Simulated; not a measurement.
**Geometry relaxation, with input and output: S (part 2 of 2)**

The same run, continued: S (2 atoms in the cell); DFT, PBE, PAW with the program's default frozen-core files, scalar-relativistic, no spin polarisation; cutoff 420 eV, 13×13×13 k-mesh, Fermi–Dirac smearing of 0.05 eV. Its volume is 0.78 times that of the source entry. It belongs to a series of runs on one base structure; here: shape and atoms relaxed at 0.78 of the volume.

### The program's output, continued
```
SCF iter   1: F=—  HF=-1802.304388 eV  |F-HF|=—  |Δ(HF+E_count)|=         —  Δρ=4.97e-3  dr2=3.88e-3  ethr=3.69e-5  ⟨swp⟩=1.6  Hψ=19682  notcnv=0
preconditioner: auto → none  [metal: Δε(μ)=0.039 eV  Ē_g=12.766 eV  σ=0.050 eV  W_gap=0.19  n_scr=2 (ndim 8)  ℏωp=24.8 eV  f_vac=0.000  D(μ)=0.67/eV (n_scr^D=2)]
SCF iter   2: F=—  HF=-1802.303324 eV  |F-HF|=—  |Δ(HF+E_count)|=   1.06e-3  Δρ=2.00e-3  dr2=5.88e-4  ethr=3.23e-5  ⟨swp⟩=1.0  Hψ=2310  notcnv=0
SCF iter   3: F=—  HF=-1802.303155 eV  |F-HF|=—  |Δ(HF+E_count)|=   1.69e-4  Δρ=1.09e-4  dr2=1.31e-6  ethr=4.90e-6  ⟨swp⟩=1.5  Hψ=2957  notcnv=0
SCF iter   4: F=—  HF=-1802.303156 eV  |F-HF|=—  |Δ(HF+E_count)|=   7.57e-7  Δρ=2.55e-5  dr2=7.87e-8  ethr=1.09e-8  ⟨swp⟩=2.0  Hψ=3563  notcnv=0
iter 5 did not close the SCF: its close was put off for the readings that it lacked (scf_convergence_deferred on its scf_iter line)
SCF iter   5: F=-1802.303156 eV  HF=-1802.303156 eV  |F-HF|=2.74e-10  |Δ(HF+E_count)|=   4.61e-8  Δρ=1.79e-6  dr2=5.69e-10  ethr=6.56e-10  ⟨swp⟩=2.0  Hψ=3709  notcnv=0
SCF iter   6: F=-1802.303156 eV  HF=-1802.303156 eV  |F-HF|=1.05e-11  |Δ(HF+E_count)|=  1.88e-10  Δρ=4.30e-7  dr2=3.05e-11  ethr=4.74e-12  ⟨swp⟩=1.0  Hψ=6955  notcnv=0
SCF 7 converged in 6 iterations: F = -1802.303156 eV  dr2 = 3.05e-11
relax step   7: F+E_penalty+E_count = -1802.30315572 eV  Δ(F+E_penalty+E_count) = -1.283e-2 eV  max|allowed force component| = 1.077e-27 eV/Å  Δτ_max = 0.0000 Å  P = +30.413 GPa  Ω = 26.836 Å³  energy of the carried Pulay correction = +1.119e-6 eV  fix = [volume]  reactions: volume +30.413 GPa  (6 SCF iters, dr2 threshold 2.00e-7 eV, accepted)
iter 1 solved again at ethr=3.28e-7 eV; its pass at ethr=3.10e-3 eV (dr2=3.94e-5 eV) is discarded
SCF iter   1: F=—  HF=-1802.303157 eV  |F-HF|=—  |Δ(HF+E_count)|=         —  Δρ=6.19e-4  dr2=6.69e-5  ethr=3.28e-7  ⟨swp⟩=2.9  Hψ=18588  notcnv=0
eigensolver tolerance schedule calibrated: the retry pair's looser diagonalisation under-reported the residual by θ = 0.41 (0.10/decade); ethr = c·dr2/N_el runs at the constant in force after the calibration composes with the one it found (an armed cap, an earlier calibration), c = 9.3e-2
preconditioner: auto → none  [metal: Δε(μ)=0.015 eV  Ē_g=12.776 eV  σ=0.050 eV  W_gap=0.07  n_scr=8 (ndim 8)  ℏωp=24.8 eV  f_vac=0.000  D(μ)=0.66/eV (n_scr^D=2)]
SCF iter   2: F=—  HF=-1802.303134 eV  |F-HF|=—  |Δ(HF+E_count)|=   2.29e-5  Δρ=2.50e-4  dr2=1.00e-5  ethr=3.28e-7  ⟨swp⟩=2.0  Hψ=3697  notcnv=0
iter 3 did not close the SCF: its close was put off for the readings that it lacked (scf_convergence_deferred on its scf_iter line)
SCF iter   3: F=-1802.303132 eV  HF=-1802.303132 eV  |F-HF|=1.81e-8  |Δ(HF+E_count)|=   2.41e-6  Δρ=1.97e-5  dr2=3.89e-8  ethr=7.79e-8  ⟨swp⟩=2.0  Hψ=3703  notcnv=0
iter 4 did not close the SCF: its close was put off for the readings that it lacked (scf_convergence_deferred on its scf_iter line)
SCF iter   4: F=-1802.303132 eV  HF=-1802.303132 eV  |F-HF|=1.93e-10  |Δ(HF+E_count)|=   2.03e-8  Δρ=1.52e-6  dr2=2.54e-10  ethr=3.02e-10  ⟨swp⟩=2.0  Hψ=3711  notcnv=0
iter 5 did not close the SCF: its close was put off for the readings that it lacked (scf_convergence_deferred on its scf_iter line)
SCF iter   5: F=-1802.303132 eV  HF=-1802.303132 eV  |F-HF|=1.59e-12  |Δ(HF+E_count)|=  2.11e-10  Δρ=9.70e-8  dr2=6.26e-13  ethr=1.98e-12  ⟨swp⟩=2.0  Hψ=3707  notcnv=0
SCF iter   6: F=-1802.303132 eV  HF=-1802.303132 eV  |F-HF|=4.55e-13  |Δ(HF+E_count)|=  1.59e-12  Δρ=1.09e-8  dr2=9.19e-15  ethr=1.00e-12  ⟨swp⟩=1.0  Hψ=5544  notcnv=0
SCF 8 converged in 6 iterations: F = -1802.303132 eV  dr2 = 9.19e-15
relax step   8: F+E_penalty+E_count = -1802.30313207 eV  Δ(F+E_penalty+E_count) = +2.365e-5 eV  max|allowed force component| = 1.683e-29 eV/Å  Δτ_max = 0.0000 Å  P = +30.773 GPa  Ω = 26.836 Å³  energy of the carried Pulay correction = +1.054e-6 eV  fix = [volume]  (6 SCF iters, dr2 threshold 2.00e-7 eV, rejected (line search))
iter 1 solved again at ethr=9.52e-8 eV; its pass at ethr=3.10e-3 eV (dr2=1.14e-5 eV) is discarded
SCF iter   1: F=—  HF=-1802.303281 eV  |F-HF|=—  |Δ(HF+E_count)|=         —  Δρ=3.34e-4  dr2=1.92e-5  ethr=9.52e-8  ⟨swp⟩=3.1  Hψ=17977  notcnv=0
preconditioner: auto → none  [metal: Δε(μ)=0.018 eV  Ē_g=12.772 eV  σ=0.050 eV  W_gap=0.09  n_scr=8 (ndim 8)  ℏωp=24.8 eV  f_vac=0.000  D(μ)=0.66/eV (n_scr^D=2)]
SCF iter   2: F=—  HF=-1802.303273 eV  |F-HF|=—  |Δ(HF+E_count)|=   7.90e-6  Δρ=1.34e-4  dr2=2.85e-6  ethr=9.52e-8  ⟨swp⟩=2.0  Hψ=3693  notcnv=0
SCF iter   3: F=—  HF=-1802.303272 eV  |F-HF|=—  |Δ(HF+E_count)|=   1.50e-6  Δρ=1.05e-5  dr2=1.08e-8  ethr=2.37e-8  ⟨swp⟩=2.0  Hψ=3701  notcnv=0
SCF iter   4: F=—  HF=-1802.303271 eV  |F-HF|=—  |Δ(HF+E_count)|=   2.74e-8  Δρ=7.85e-7  dr2=7.78e-11  ethr=9.01e-11  ⟨swp⟩=2.0  Hψ=3710  notcnv=0
iter 5 did not close the SCF: its close was put off for the readings that it lacked (scf_convergence_deferred on its scf_iter line)
SCF iter   5: F=-1802.303271 eV  HF=-1802.303271 eV  |F-HF|=9.09e-13  |Δ(HF+E_count)|=  3.64e-11  Δρ=6.52e-8  dr2=4.25e-13  ethr=1.00e-12  ⟨swp⟩=2.0  Hψ=3589  notcnv=0
SCF iter   6: F=-1802.303271 eV  HF=-1802.303271 eV  |F-HF|=9.09e-13  |Δ(HF+E_count)|=  9.09e-13  Δρ=9.69e-9  dr2=5.72e-15  ethr=1.00e-12  ⟨swp⟩=1.3  Hψ=5653  notcnv=0
SCF 9 converged in 6 iterations: F = -1802.303271 eV  dr2 = 5.72e-15
relax step   9: F+E_penalty+E_count = -1802.30327148 eV  Δ(F+E_penalty+E_count) = -1.158e-4 eV  max|allowed force component| = 0.000e0 eV/Å  Δτ_max = 0.0000 Å  P = +30.583 GPa  Ω = 26.836 Å³  energy of the carried Pulay correction = +1.088e-6 eV  fix = [volume]  reactions: volume +30.583 GPa  (6 SCF iters, accepted)
Initial wavefunctions: pseudopotential atomic-orbital guess (no wavefunctions were taken with the density)
iter 1 solved again at ethr=4.29e-8 eV; its pass at ethr=3.10e-3 eV (dr2=5.14e-6 eV) is discarded
SCF iter   1: F=—  HF=-1802.304019 eV  |F-HF|=—  |Δ(HF+E_count)|=         —  Δρ=1.40e-4  dr2=4.90e-7  ethr=4.29e-8  ⟨swp⟩=3.0  Hψ=23342  notcnv=0
preconditioner: auto → none  [metal: Δε(μ)=0.018 eV  Ē_g=12.771 eV  σ=0.050 eV  W_gap=0.09  n_scr=8 (ndim 8)  ℏωp=24.8 eV  f_vac=0.000  D(μ)=0.66/eV (n_scr^D=2)]
SCF iter   2: F=—  HF=-1802.304019 eV  |F-HF|=—  |Δ(HF+E_count)|=   3.47e-7  Δρ=7.14e-5  dr2=1.27e-7  ethr=4.08e-9  ⟨swp⟩=2.5  Hψ=3764  notcnv=0
iter 3 did not close the SCF: its close was put off for the readings that it lacked (scf_convergence_deferred on its scf_iter line)
SCF iter   3: F=-1802.304020 eV  HF=-1802.304020 eV  |F-HF|=2.16e-10  |Δ(HF+E_count)|=   1.09e-6  Δρ=1.42e-6  dr2=1.26e-10  ethr=1.06e-9  ⟨swp⟩=2.0  Hψ=3695  notcnv=0
iter 4 did not close the SCF: its close was put off for the readings that it lacked (scf_convergence_deferred on its scf_iter line)
SCF iter   4: F=-1802.304020 eV  HF=-1802.304020 eV  |F-HF|=1.05e-11  |Δ(HF+E_count)|=  2.22e-10  Δρ=3.49e-7  dr2=6.71e-12  ethr=1.05e-12  ⟨swp⟩=2.1  Hψ=3650  notcnv=0
iter 5 did not close the SCF: its close was put off for the readings that it lacked (scf_convergence_deferred on its scf_iter line)
SCF iter   5: F=-1802.304020 eV  HF=-1802.304020 eV  |F-HF|=1.59e-12  |Δ(HF+E_count)|=  8.87e-12  Δρ=2.62e-8  dr2=8.11e-14  ethr=1.00e-12  ⟨swp⟩=1.0  Hψ=2310  notcnv=0
iter 6 did not close the SCF: its close was put off for the readings that it lacked (scf_convergence_deferred on its scf_iter line)
SCF iter   6: F=-1802.304020 eV  HF=-1802.304020 eV  |F-HF|=6.82e-13  |Δ(HF+E_count)|=  1.14e-12  Δρ=3.29e-9  dr2=1.43e-15  ethr=1.00e-12  ⟨swp⟩=1.0  Hψ=2310  notcnv=0
SCF iter   7: F=-1802.304020 eV  HF=-1802.304020 eV  |F-HF|=2.27e-13  |Δ(HF+E_count)|=    0.00e0  Δρ=3.30e-10  dr2=1.21e-17  ethr=1.00e-12  ⟨swp⟩=1.0  Hψ=5544  notcnv=0
SCF 10 converged in 7 iterations: F = -1802.304020 eV  dr2 = 1.21e-17
  greatest PAW one-centre occupation: 0.891 electrons in one spin orbital (limit 2), on the S atom at site 1 (counted from 0), in its partial waves of l = 0
relax step  10: F+E_penalty+E_count = -1802.30402016 eV  Δ(F+E_penalty+E_count) = -7.487e-4 eV  max|allowed force component| = 0.000e0 eV/Å  Δτ_max = 0.0000 Å  P = +30.627 GPa  Ω = 26.836 Å³  fix = [volume]  reactions: volume +30.627 GPa  stress off target by 8.13e-2 GPa on what of the cell is left free  SCF on the basis re-selected at this cell (its energy is not comparable with the rows above)  (7 SCF iters)
```

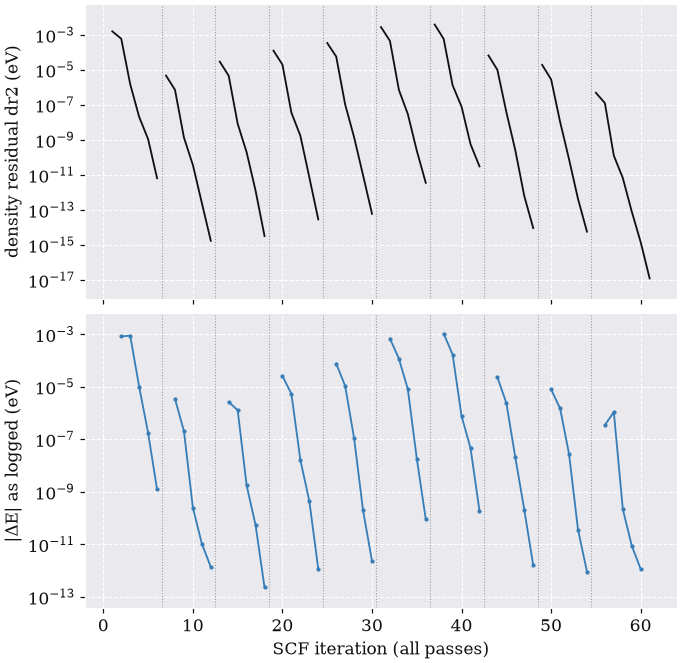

*Convergence of the self-consistent field: density residual dr2 and size of the energy change against the SCF iteration. The dotted lines part the SCF passes of the relaxation: geometry steps, rejected trials and re-solves on a re-selected basis.*

The 10 passes take 6 to 7 iterations each, 61 in all.

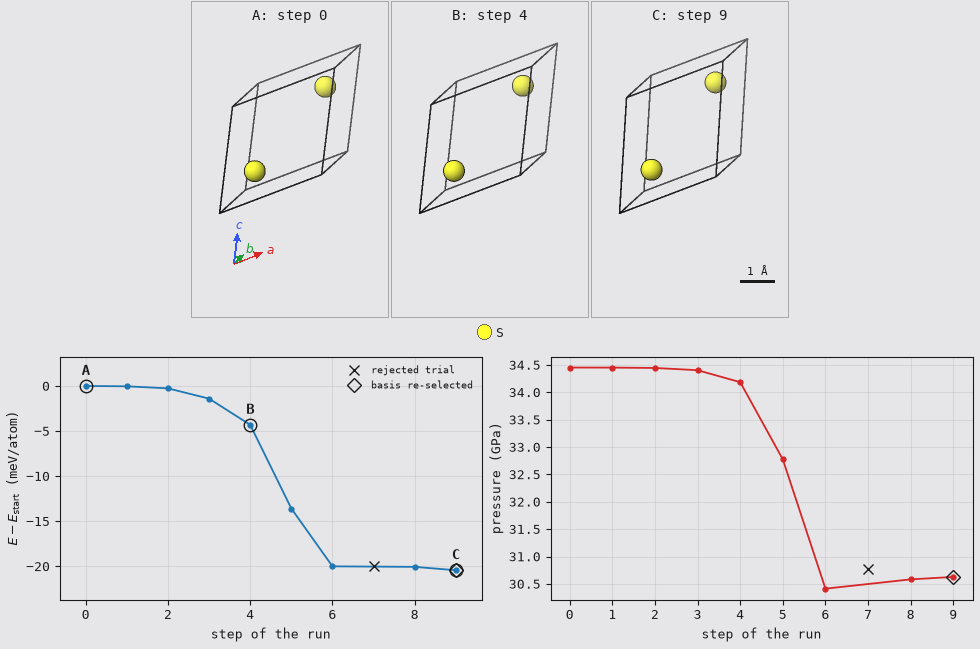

*Frames of the relaxation (ball-and-stick view of the reduced cell, seen slightly off an axis) above the curves, on which the letters mark them (the first geometry is step 0 here and step 1 in the log).*

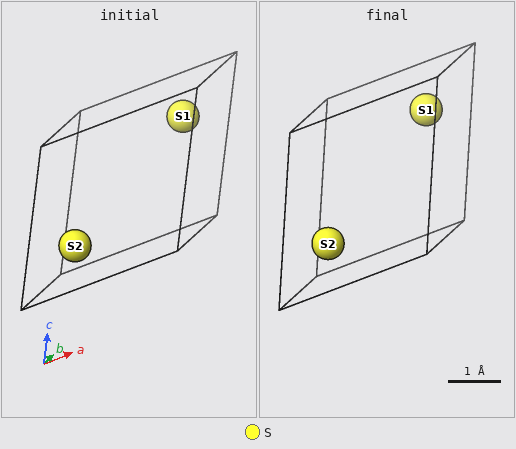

*Before (left) and after (right) the relaxation, at one scale (ball-and-stick view of the reduced cell, seen slightly off an axis).*

No atom moves by more than 0.005 Å relative to the cell. The drawn cell changes at constant volume: a = b 3.359 → 3.174 Å (−5.5 %), c 3.362 → 3.580 Å (+6.5 %), α 60.0° → 63.7°, β 60.0° → 63.7°. Distances before and after: S1–S2 2.376 → 2.392 Å. Among the angles that change: S2–S1–S2 90.0° → 83.1°, S2–S1–S2 90.0° → 96.9°. The space group (tolerance 0.01 Å) goes from Pm-3m (No. 221) to R-3m (No. 166). After 8 geometry steps the energy has fallen by 20.1 meV per atom. All forces vanish by symmetry, so only the cell relaxes. Pressure: 34.45 GPa at the start and 30.63 GPa at the end. The line search rejected the trial step at point 7 (counted from 0) and went back. A last SCF at the same geometry on a re-selected plane-wave basis shifts the energy by −0.4 meV per atom. (Atoms are counted from 1 in the order of the input.)

```
basis re-selected at this cell: Δ(F+E_penalty+E_count) = -7.487e-4 eV, ΔP = +0.044 GPa vs the last step (what re-selecting the basis moved, of the pressure what is left beyond the Pulay correction that the steps carried, after the strain that the cell walked since its last selection, with what the two solves' SCF thresholds leave and, on support functions, any second-order correction that the steps lacked; it is no measure of the basis error at this ecutwfc). This SCF's stress stands 8.13e-2 GPa from its target on what of the cell is left free (relax.cell.stress_tol is 1.30e-1 GPa) and its largest allowed force component is 0.00e0 eV/Å (relax.f_tol is 5.00e-3 eV/Å): within both
SCF converged after 7 iterations
Free energy (F): -1802.304020 eV
Harris-Foulkes:  -1802.304020 eV  (|F-HF|=2.27e-13)
Internal energy: -1802.298610 eV  (E = F + TS)
E sigma→0 (E₀):  -1802.301315 eV
Entropy (-TS):   -0.005411 eV (-2.705 meV/atom)
Fermi energy:    12.709066 eV
--- Per-component energies (eV) ---
  E_band       = 54.846115
  E_kinetic    = 219.405359
  E_local      = -91.669472  (includes V_loc(G=0)·N_el)
  E_nonlocal   = 59.383421
  E_hartree    = 28.056582
  E_xc         = -196.639506
  E_vxc        = -178.326754  (∫ρ·V_xc dr)
  E_paw        = -1200.525334  (= ΣΔE_a)
  E_vpaw       = -10.059605  (= ΣTr[D̂ρ^β])
  E_aug_tail   = 0.000003  (compensation charges beyond the density's cutoff)
  E_ewald      = -620.309662
  E_smearing   = -0.005411  (= −TS)
  E_closure    = 0.000000  (closes the sum)
  Σ components = -1802.304020   (vs F -1802.304020, Δ=0.00e0)
--- Forces (eV/Å), atoms counted from 1 ---
  atom   1  S      0.00000000     0.00000000     0.00000000
  atom   2  S      0.00000000     0.00000000     0.00000000
  max |Σ_I F_I| component: 0.00e0 eV/Å
--- Stress (GPa, compression-positive) ---
       30.586609       0.000000       0.000000
       -0.000000      30.586609       0.000000
        0.000000       0.000000      30.708557
  P = ⅓ Tr σ = 30.6273 GPa (306.273 kbar)
--- Relaxed structure (9 steps of the walk, 8 accepted, 1 SCFs on fresh bases) ---
  F+E_penalty+E_count = -1802.30402016 eV   max|allowed force component| = 0.000e0 eV/Å   (the final SCF, on the basis selected at the relaxed cell)
  cell:  # Å, volume = 26.8364 Å³
    - [1.5872408227591221, -0.9163939162887424, 3.075015259387371]
    - [5.924212709211349e-18, 1.8327878325774845, 3.075015259387371]
    - [-1.5872408227591221, -0.9163939162887424, 3.075015259387371]
  atoms:
    - { symbol: S, position: [0.24999999999999994, 0.24999999999999997, 0.24999999999999994] }
    - { symbol: S, position: [-0.24999999999999994, -0.24999999999999997, -0.24999999999999994] }
```

### Trajectory as extended XYZ (Å, eV, eV/Å), 10 frames, from step=1 to step=10
```
2
Lattice="1.6797 -0.9698 2.7459 0.0000 1.9395 2.7459 -1.6797 -0.9698 2.7459" Properties=species:S:1:pos:R:3:forces:R:3 step=1 energy=-1802.26315 pressure_GPa=34.45
S     0.0000    0.0000    2.0594    0.0000   0.0000   0.0000
S     0.0000    0.0000   -2.0594    0.0000   0.0000   0.0000
2
Lattice="1.6787 -0.9692 2.7490 0.0000 1.9384 2.7490 -1.6787 -0.9692 2.7490" Properties=species:S:1:pos:R:3:forces:R:3 step=2 energy=-1802.26322 pressure_GPa=34.45
S     0.0000    0.0000    2.0618    0.0000   0.0000   0.0000
S     0.0000    0.0000   -2.0618    0.0000   0.0000   0.0000
2
Lattice="1.6762 -0.9678 2.7571 0.0000 1.9356 2.7571 -1.6762 -0.9678 2.7571" Properties=species:S:1:pos:R:3:forces:R:3 step=3 energy=-1802.26368 pressure_GPa=34.44
S     0.0000    0.0000    2.0679    0.0000   0.0000   0.0000
S     0.0000    0.0000   -2.0679    0.0000   0.0000   0.0000
2
Lattice="1.6703 -0.9643 2.7769 0.0000 1.9287 2.7769 -1.6703 -0.9643 2.7769" Properties=species:S:1:pos:R:3:forces:R:3 step=4 energy=-1802.26596 pressure_GPa=34.40
S     0.0000    0.0000    2.0827    0.0000   0.0000   0.0000
S     0.0000    0.0000   -2.0827    0.0000   0.0000   0.0000
2
Lattice="1.6565 -0.9564 2.8231 0.0000 1.9128 2.8231 -1.6565 -0.9564 2.8231" Properties=species:S:1:pos:R:3:forces:R:3 step=5 energy=-1802.27177 pressure_GPa=34.19
S     0.0000    0.0000    2.1173    0.0000   0.0000   0.0000
S     0.0000    0.0000   -2.1173    0.0000   0.0000   0.0000
2
Lattice="1.6221 -0.9365 2.9443 0.0000 1.8730 2.9443 -1.6221 -0.9365 2.9443" Properties=species:S:1:pos:R:3:forces:R:3 step=6 energy=-1802.29033 pressure_GPa=32.77
S     0.0000    0.0000    2.2083    0.0000   0.0000   0.0000
S     0.0000    0.0000   -2.2083    0.0000   0.0000   0.0000
2
Lattice="1.5849 -0.9150 3.0843 0.0000 1.8300 3.0843 -1.5849 -0.9150 3.0843" Properties=species:S:1:pos:R:3:forces:R:3 step=7 energy=-1802.30316 pressure_GPa=30.41
S     0.0000    0.0000    2.3132    0.0000   0.0000   0.0000
S     0.0000    0.0000   -2.3132    0.0000   0.0000   0.0000
2
Lattice="1.5899 -0.9179 3.0647 0.0000 1.8359 3.0647 -1.5899 -0.9179 3.0647" Properties=species:S:1:pos:R:3:forces:R:3 step=8 energy=-1802.30313 pressure_GPa=30.77 accepted=F
S     0.0000    0.0000    2.2985    0.0000   0.0000   0.0000
S     0.0000    0.0000   -2.2985    0.0000   0.0000   0.0000
2
Lattice="1.5872 -0.9164 3.0750 0.0000 1.8328 3.0750 -1.5872 -0.9164 3.0750" Properties=species:S:1:pos:R:3:forces:R:3 step=9 energy=-1802.30327 pressure_GPa=30.58
S     0.0000    0.0000    2.3063    0.0000   0.0000   0.0000
S     0.0000    0.0000   -2.3063    0.0000   0.0000   0.0000
2
Lattice="1.5872 -0.9164 3.0750 0.0000 1.8328 3.0750 -1.5872 -0.9164 3.0750" Properties=species:S:1:pos:R:3:forces:R:3 step=10 energy=-1802.30402 pressure_GPa=30.63
S     0.0000    0.0000    2.3063    0.0000   0.0000   0.0000
S     0.0000    0.0000   -2.3063    0.0000   0.0000   0.0000
```

The run was set up as follows.

### Input file
```yaml
crystal:
  lattice:
    - [1.6796763874, -0.9697616144, 2.7458808649]
    - [0.0, 1.9395232288, 2.7458808649]
    - [-1.6796763874, -0.9697616144, 2.7458808649]
  atoms:
    - { symbol: S, position: [0.2499983179, 0.2499983179, 0.2499983179] }
    - { symbol: S, position: [-0.2499983179, -0.2499983179, -0.2499983179] }
kpoints:
  mp_grid: { grid: [13, 13, 13] }
scf:
  occupations: { method: fermi_dirac, width: 0.05 }
hamiltonian:
  xc: pbe
  pseudopotentials: { kind: paw }
output:
  forces: true
  stress: true
relax:
  f_tol: 0.005
  max_steps: 30
  cell: { stress_tol: 0.13, fix: [volume] }
```

Launch command:
```bash
dft run input.yaml --threads 1 --pin off --max-ram 2048MiB --backend cpu --events-out ev --progress --plain --runs-dir out
```

### Summary

```tsv
quantity	value
outcome	converged
space group (tolerance 0.01 Å)	Pm-3m (221) → R-3m (166)
electrons treated	12
free energy	−1802.3040 eV
Fermi energy	12.709 eV
pressure	30.63 GPa
final volume	26.84 Å³
largest force (length of the vector) at the end	under 0.001 eV/Å
final cell	a = 3.580 Å, b = 3.580 Å, c = 3.580 Å, α = 52.64°, β = 52.64°, γ = 52.64°
hardware	1 thread of Intel Xeon (Sapphire Rapids), 32 GiB of memory available, shared host
wall time	22 s
peak memory	0.4 GiB
```

### Remarks

The program warns: the structure was made exactly symmetric. The cell is under a pressure of 31 GPa at this level, so it is not at its volume of zero pressure.
